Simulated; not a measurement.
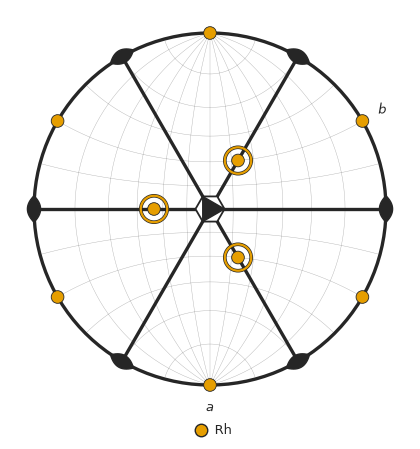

Crystal: Rh, the input geometry of an electronic-structure calculation (not necessarily at equilibrium); the starting structure was generated, so it need not be a known form of this composition. Directions from one rhodium atom at (1/3, 2/3, 1/4) to its bonded neighbours, in stereographic projection down c (filled: above the plane of the page or in it, open: below). All values are computed from the atomic coordinates in the standard setting (tolerance 0.002 Å).

Neighbours are counted up to 3.05 Å for Rh. The symmetry elements of the site are drawn in: heavy lines are mirror planes (a heavy rim: a mirror in the plane of the page); lens, triangle, square and hexagon are 2-, 3-, 4- and 6-fold axes, a lens in an open square is −4, a triangle in an open hexagon −6; thin dashed diameters join the ends of axes that lie in the page; a small open circle marks inversion.

```yaml
crystal:
  lattice:
    - [2.72453, 0.00000, 0.00000]
    - [-1.36226, 2.35951, 0.00000]
    - [0.00000, 0.00000, 8.88495]
  atoms:
    - { symbol: Rh, position: [0.00000, 0.00000, 0.00000] }
    - { symbol: Rh, position: [0.00000, 0.00000, 0.50000] }
    - { symbol: Rh, position: [0.33333, 0.66667, 0.25000] }
    - { symbol: Rh, position: [0.66667, 0.33333, 0.75000] }
```

Q: How many neighbours are there, and at what angles?

A: 12: 12 Rh at 2.72 Å. Angles between bonds: 60° (24×), 90° (12×), 109° (3×), 120° (18×), 146° (6×), 180° (3×).

Q: What is the site's symmetry in the crystal?

A: Point group -6m2 (D3h), order 12: one −6 axis, three twofold axes, four mirror planes. In No. 194, P6_3/mmc this is Wyckoff position 2c.

Cost: the run behind this (4 atoms in its input) took 3.5 s of wall time on 2 threads of Arm Neoverse V1. The host was shared, and the program was a development build.
